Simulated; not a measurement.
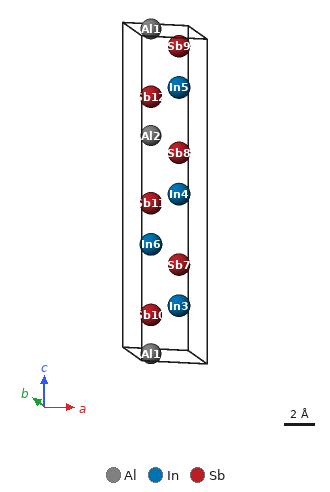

Fig. 1: The input geometry (spheres-only view of the cell of the calculation, seen slightly off an axis; atoms are numbered from 1 in the order of the input). An atom can appear more than once, as a periodic image.

Run report: AlIn2Sb3, band-structure calculation (part 1 of 2)

System: AlIn2Sb3 (12 atoms in the cell).
Method: DFT PBEsol, scalar-relativistic, plane waves, PAW, no spin polarisation.

The structure was made by a generator, so it may or may not be a known phase. Figures and captions count atoms from 1; the log counts them from 0 in places.

## Output
```
scf.n_extra_bands = 30 over 74 filled bands (N_el = 148.0): the run solves 104 bands
Engine: dft, x86_64-unknown-linux-gnu
Pseudopotentials: kind: paw
Pseudopotential: Al, paw, valence charge 3, recommended cutoff 420 eV (normal), Al.paw
Pseudopotential: In, paw, valence charge 13, recommended cutoff 420 eV (normal), In.paw
Pseudopotential: Sb, paw, valence charge 15, recommended cutoff 420 eV (normal), Sb.paw
Functional definition: PBEsol
  exchange = pbesol_x
  correlation = pbesol_c
Crystal: 12 atoms, lattice volume = 411.148 Å³
Basis set: ecut = 420 eV, 8097 PW (Γ), exchange–correlation on 64×64×320 points (8 copies of the dense FFT grid, shifted against one another)
Bands: 104, of which v1, the nominal top of the filled ones, is band 74 counted from 1 (73 counted from 0)
Symmetry: 6 space group operations
Space group: P3m1 (ITA 156), of the structure as read, at distance tolerance 7.4e-5 Å
k-points: 38 of 288 (time reversal used)
Non-local potential: Al, projectors of the file, l = 0: 2, l = 1: 2, l = 2: 1
Non-local potential: In, projectors of the file, l = 0: 2, l = 1: 2, l = 2: 2, l = 3: 2
Non-local potential: Sb, projectors of the file, l = 0: 2, l = 1: 2, l = 2: 2, l = 3: 2
PAW form: soft (Blöchl's): semilocal exchange-correlation on the pseudo side does not see the compensation charge
PAW frozen core: Al, regenerated for the run's functional, and the local potential with it (the file was generated under x = pbe(κ = 0.804, μ = 0.2195149727645171), c = pbe(β = 0.06672455060314922))
PAW frozen core: In, regenerated for the run's functional, and the local potential with it (the file was generated under x = pbe(κ = 0.804, μ = 0.2195149727645171), c = pbe(β = 0.06672455060314922))
PAW frozen core: Sb, regenerated for the run's functional, and the local potential with it (the file was generated under x = pbe(κ = 0.804, μ = 0.2195149727645171), c = pbe(β = 0.06672455060314922))
PAW one-centre angular grid: Al, 110 points (default); XC on 64 Gauss nodes
PAW one-centre angular grid: In, 590 points (default); XC on 64 Gauss nodes
PAW one-centre angular grid: Sb, 590 points (default); XC on 64 Gauss nodes
Initial density: superposition of atomic densities (neutral atoms: chi_scale 0, normalization atom), corrected by the library's trained network
Initial wavefunctions: pseudopotential atomic-orbital guess
Functional: x = pbesol(κ = 0.804, μ = 0.12345679012345678), c = pbesol(β = 0.046)
SCF iter   1: F=—  HF=-61599.996845 eV  |F-HF|=—  |Δ(HF+E_count)|=         —  Δρ=3.18e-3  dr2=9.40e-2  ethr=1.77e-3  ⟨swp⟩=6.7  Hψ=17242  notcnv=0  defer=294
preconditioner: auto → Resta (q_TF=auto, 2.301 Å⁻¹)  ε∞=2.6  [insulator: Δε(μ)=0.242 eV  Ē_g=13.404 eV  σ=0.100 eV  W_gap=0.73  n_scr=94 (ndim 8)  ℏωp=17.2 eV  f_vac=0.086  D(μ)=0.16/eV (n_scr^D=0)  ε∞_Penn≈2.6]
SCF iter   2: F=—  HF=-61599.964949 eV  |F-HF|=—  |Δ(HF+E_count)|=   3.19e-2  Δρ=1.68e-3  dr2=2.65e-2  ethr=6.35e-5  ⟨swp⟩=2.2  Hψ=5997  notcnv=0  defer=319
SCF iter   3: F=—  HF=-61599.963353 eV  |F-HF|=—  |Δ(HF+E_count)|=   1.60e-3  Δρ=6.78e-4  dr2=2.52e-2  ethr=1.79e-5  ⟨swp⟩=2.9  Hψ=5722  notcnv=0  defer=319
SCF iter   4: F=—  HF=-61599.961483 eV  |F-HF|=—  |Δ(HF+E_count)|=   1.87e-3  Δρ=3.35e-4  dr2=1.99e-3  ethr=1.70e-5  ⟨swp⟩=2.0  Hψ=3423  notcnv=0  defer=319
SCF iter   5: F=—  HF=-61599.961484 eV  |F-HF|=—  |Δ(HF+E_count)|=   1.43e-6  Δρ=1.63e-4  dr2=2.52e-4  ethr=1.34e-6  ⟨swp⟩=1.9  Hψ=3612  notcnv=0  defer=319
SCF iter   6: F=—  HF=-61599.961629 eV  |F-HF|=—  |Δ(HF+E_count)|=   1.45e-4  Δρ=7.27e-5  dr2=3.97e-4  ethr=1.70e-7  ⟨swp⟩=2.0  Hψ=3821  notcnv=0  defer=319
SCF iter   7: F=—  HF=-61599.961607 eV  |F-HF|=—  |Δ(HF+E_count)|=   2.22e-5  Δρ=3.31e-5  dr2=1.31e-5  ethr=1.70e-7  ⟨swp⟩=2.0  Hψ=3488  notcnv=0  defer=319
SCF iter   8: F=—  HF=-61599.961753 eV  |F-HF|=—  |Δ(HF+E_count)|=   1.46e-4  Δρ=1.68e-5  dr2=2.23e-6  ethr=8.88e-9  ⟨swp⟩=2.0  Hψ=4797  notcnv=0  defer=333
SCF iter   9: F=—  HF=-61599.961756 eV  |F-HF|=—  |Δ(HF+E_count)|=   2.28e-6  Δρ=5.82e-6  dr2=1.67e-7  ethr=1.50e-9  ⟨swp⟩=2.0  Hψ=3955  notcnv=0  defer=333
SCF iter  10: F=-61599.961756 eV  HF=-61599.961756 eV  |F-HF|=2.20e-8  |Δ(HF+E_count)|=   3.05e-7  Δρ=1.81e-6  dr2=3.93e-8  ethr=6.76e-11  ⟨swp⟩=18.3  Hψ=31893  notcnv=0
SCF 1 converged in 10 iterations: F = -61599.961756 eV  dr2 = 3.93e-8
  greatest PAW one-centre occupation: 0.996 electrons in one spin orbital (limit 2), on the Sb atom at site 9 (counted from 0), in its partial waves of l = 2
```

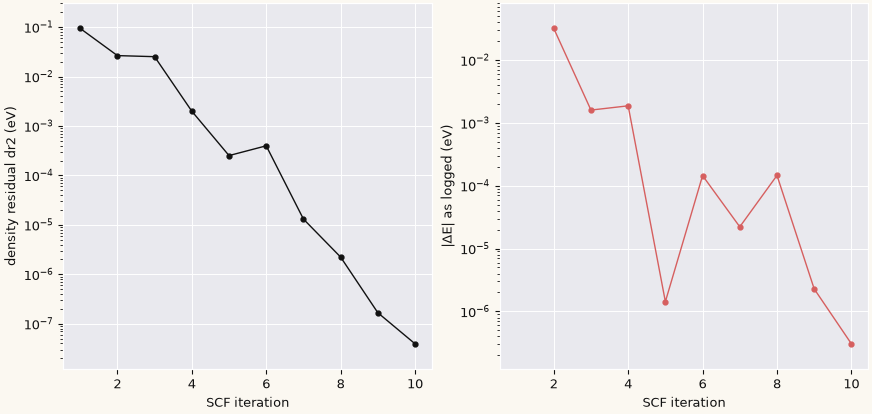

Fig. 2: Convergence of the self-consistent field: density residual dr2 and size of the energy change against the SCF iteration. The residual falls almost steadily, with no more than small rises.

```
NSCF: frozen V_eff on 93 k-points
NSCF: frozen V_eff on 73 k-points
SCF converged after 10 iterations
Free energy (F): -61599.961756 eV
Harris-Foulkes:  -61599.961756 eV  (|F-HF|=2.20e-8)
Internal energy: -61599.960947 eV  (E = F + TS)
E sigma→0 (E₀):  -61599.961351 eV
Entropy (-TS):   -0.000809 eV (-0.067 meV/atom)
Fermi energy:    6.416239 eV
--- Per-component energies (eV) ---
  E_band       = -1559.709112
  E_kinetic    = 2257.103324
  E_local      = -18200.475120  (includes V_loc(G=0)·N_el)
  E_nonlocal   = 3682.619117
  E_hartree    = 7963.478514
  E_xc         = -1750.881198
  E_vxc        = -1029.203611  (∫ρ·V_xc dr)
  E_paw        = -44250.607897  (= ΣΔE_a)
  E_vpaw       = -4196.712097  (= ΣTr[D̂ρ^β])
  E_aug_tail   = 0.000085  (compensation charges beyond the density's cutoff)
  E_ewald      = -11304.170802
  E_core_change = 2.973030  (= ΣΔE_core)
  E_smearing   = -0.000809  (= −TS)
  E_closure    = 0.000000  (closes the sum)
  Σ components = -61599.961756   (vs F -61599.961756, Δ=0.00e0)
--- Forces (eV/Å), atoms counted from 1 ---
  atom   1  Al     0.00000000     0.00000000    -0.00385568
  atom   2  Al     0.00000000     0.00000000    -0.00364851
  atom   3  In    -0.00000000    -0.00000000    -0.01981086
  atom   4  In     0.00000000    -0.00000000    -0.02109487
  atom   5  In     0.00000000    -0.00000000    -0.01971634
  atom   6  In     0.00000000     0.00000000    -0.02147206
  atom   7  Sb     0.00000000    -0.00000000     0.02175627
  atom   8  Sb    -0.00000000    -0.00000000    -0.05672813
  atom   9  Sb     0.00000000     0.00000000    -0.05690073
  atom  10  Sb     0.00000000     0.00000000     0.08077196
  atom  11  Sb     0.00000000     0.00000000     0.02007530
  atom  12  Sb    -0.00000000     0.00000000     0.08063495
  max |Σ_I F_I| component: 1.13e-5 eV/Å
--- Stress (GPa, compression-positive) ---
       -1.907413      -0.000000       0.000000
       -0.000000      -1.907413       0.000000
        0.000000       0.000000      -1.948259
  P = ⅓ Tr σ = -1.9210 GPa (-19.210 kbar)
--- Band table (eV; the first three rows and the last of 38) ---
  k-point 0: bands = ["-22.1945", "-22.1841", "-22.1841", "-22.1744", "-22.1722", "-22.1722", "-22.1638", "-22.1638", "-22.1518", "-22.1518", "-22.1285", "-22.1226", "-22.1226", "-22.1069", "-22.1069", "-22.1043", "-22.0978", "-22.0978", "-22.0864", "-22.0864", "-22.0817", "-22.0817", "-22.0777", "-22.0664", "-22.0664", "-22.0596", "-22.0596", "-22.0517", "-22.0400", "-22.0400", "-8.1633", "-8.1427", "-8.1350", "-8.1350", "-8.1282", "-8.1218", "-8.1218", "-8.1118", "-8.1073", "-8.1073", "-8.0955", "-8.0955", "-8.0679", "-8.0679", "-8.0531", "-8.0531", "-8.0407", "-8.0407", "-8.0266", "-8.0266", "-4.2026", "-3.9875", "-3.9549", "-3.3995", "-3.3691", "-2.9644", "0.8578", "1.7165", "1.8346", "3.7075", "3.9172", "5.1377", "5.1377", "5.2561", "5.2561", "5.6535", "5.6535", "6.0238", "6.0238", "6.0301", "6.0771", "6.0771", "6.2074", "6.3708", "6.3708", "6.6922", "6.8013", "7.0919", "7.5037", "7.5829", "8.9725", "8.9725", "9.2036", "9.2036", "9.3788", "9.5435", "9.5435", "9.6705", "9.9005", "10.1262", "10.1262", "10.2036", "10.2036", "10.6311", "10.6311", "11.8246", "11.9437", "12.2226", "12.4000", "12.4239", "12.6083", "12.6083", "13.1692", "13.1692"]
  k-point 1: bands = ["-22.1945", "-22.1841", "-22.1841", "-22.1744", "-22.1722", "-22.1722", "-22.1638", "-22.1638", "-22.1518", "-22.1518", "-22.1285", "-22.1226", "-22.1226", "-22.1069", "-22.1069", "-22.1043", "-22.0978", "-22.0978", "-22.0864", "-22.0864", "-22.0817", "-22.0817", "-22.0777", "-22.0664", "-22.0664", "-22.0596", "-22.0596", "-22.0517", "-22.0400", "-22.0400", "-8.1633", "-8.1427", "-8.1350", "-8.1350", "-8.1282", "-8.1218", "-8.1218", "-8.1118", "-8.1073", "-8.1073", "-8.0955", "-8.0955", "-8.0679", "-8.0679", "-8.0531", "-8.0531", "-8.0407", "-8.0407", "-8.0266", "-8.0266", "-4.1604", "-4.1251", "-3.7313", "-3.6794", "-3.1119", "-3.0712", "1.0602", "1.1631", "2.5524", "2.8771", "4.8775", "5.0718", "5.1434", "5.1434", "5.2438", "5.2438", "5.6928", "5.6928", "5.9053", "5.9053", "6.2006", "6.2006", "6.3328", "6.3328", "6.5902", "6.7537", "7.1519", "7.1955", "7.2122", "7.4469", "9.0006", "9.0006", "9.1423", "9.1423", "9.2798", "9.4182", "9.6395", "9.6395", "9.9318", "9.9318", "10.4065", "10.4065", "10.5588", "10.5588", "10.5833", "11.1611", "12.0109", "12.0475", "12.6729", "12.6729", "12.8062", "12.8601", "12.9626", "12.9626"]
```

Run time: the PBEsol single point behind this (12 atoms in its input) took 3 min on 4 threads of Intel Xeon Platinum 8259CL (Skylake/Cascade Lake), with a peak memory of 3 GiB. Launch command: `dft run input.yaml --threads 4 --pin off --max-ram 8192MiB --backend cpu --events-out ev --progress --plain --runs-dir out`. The host was shared with other jobs. The program was a development build.
